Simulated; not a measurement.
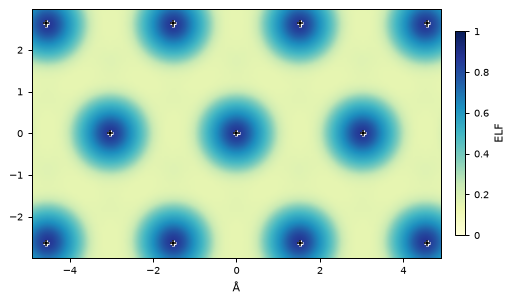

The ELF on a plane through atoms (crosses mark nuclei in the plane).

Computed with DFT, RPBE, plane waves (420 eV) with PAW, scalar-relativistic.

Candidates:
A. Hf, a = 3.63 Å, b = 3.63 Å, c = 3.63 Å, α = 90.00°, β = 90.00°, γ = 90.00°. Space group Im-3m; set up as Hf, bcc; a generated structure, not necessarily the stable one; changed on purpose from its base cell (volume × 1.04); computed pressure about −3 GPa in this cell.
B. Ag, a = 3.04 Å, b = 5.26 Å, c = 5.05 Å, α = 90.00°, β = 90.29°, γ = 90.00°. Space group C2/c; set up as Ag, beta-Sn type; a generated structure, not necessarily the stable one; changed on purpose from its base cell (volume × 1.08); computed pressure about −4 GPa in this cell.
C. Rb, a = 8.37 Å, b = 8.37 Å, c = 5.01 Å, α = 90.00°, β = 90.00°, γ = 120.00°. Space group P6/mmm; set up as Rb, omega (AlB2-type); a generated structure, not necessarily the stable one; a base cell at its own volume; computed without spin polarisation.

> Which candidate gave the map?

Candidate B: Ag on the (001) plane of the conventional cell, which holds Ag. Ag–Ag (3.04 Å): the ELF is about 0.15 at the midpoint: no shared electron pair shows on this line.

Time and hardware: 3 timed runs behind this (RPBE equation of state) took 2 to 8.3 s of wall time each, on 2 threads of Arm Neoverse V1 or Arm Neoverse V2. The hosts were shared with other jobs. The program was a development build.
